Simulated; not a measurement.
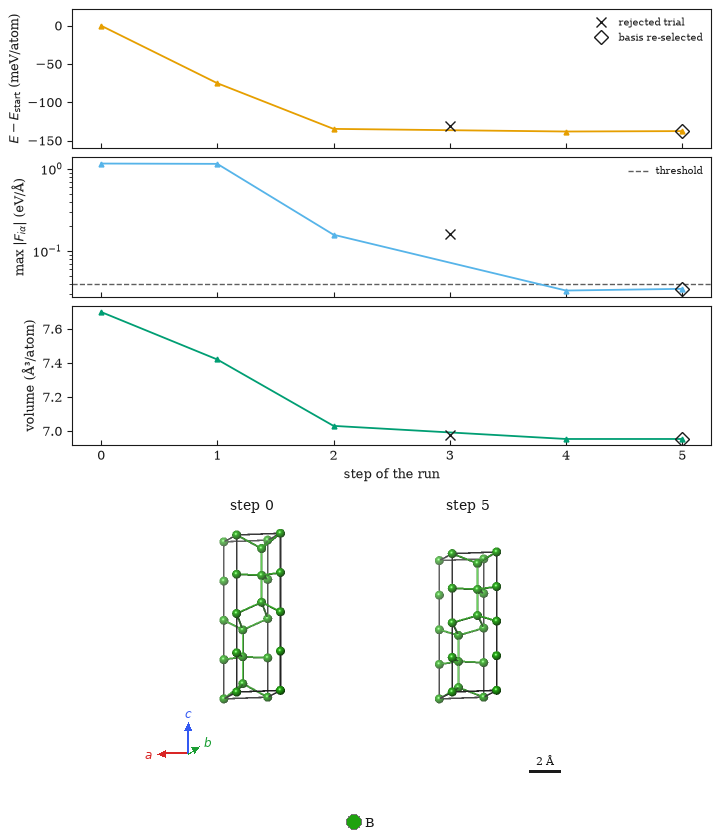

First and last geometry of a relaxation of a crystal of B (a generated structure, set up in P6_3/mmc) (coarse preliminary run), with the history of the run. The picture is a ball-and-stick view of the cell of the calculation, seen from a free direction.

All numbers below come from DFT PBE, scalar-relativistic, plane waves, PAW. (plane-wave cutoff 420 eV; k-point mesh 6 × 6 × 2; occupations gaussian; smearing width 0.1 eV; no spin polarisation; cell and atoms relaxed; force threshold 0.04 eV/Å; at most 70 steps)

Q: What do the curves and the structures tell?

A: It converged. The largest moves relative to the cell, 0.16 Å, are those of B atoms. The volume changes by −9.7 %, with a = b 2.932 → 2.969 Å (+1.3 %), c 10.343 → 9.108 Å (−11.9 %). Some distances before and after: B–B 2.586 → 2.277 Å, B–B 2.353 → 2.050 Å, B–B 1.880 → 1.804 Å, B–B 1.768 → 1.715 Å. Bond angles that change, for instance: B–B–B 77.5° → 69.2°, B–B–B 102.5° → 110.8°, B–B–B 115.8° → 108.2°. The space group stays P6_3/mmc (No. 194). After 3 accepted moves (5 points after the start) the energy has fallen by 138 meV per atom. The largest force component goes from 1.2 to 0.035 eV/Å. The pressure goes from −11.52 to −0.17 GPa. The line search rejected the trial step at point 3 of the run, counted from 0. The SCF was repeated once at an unchanged geometry on a basis and grid sized afresh for the cell, which shifted the energy by 0.5 meV per atom at most. The run took 11 s on 1 thread of Arm Neoverse V1 (shared host), peak memory 0.32 GiB.
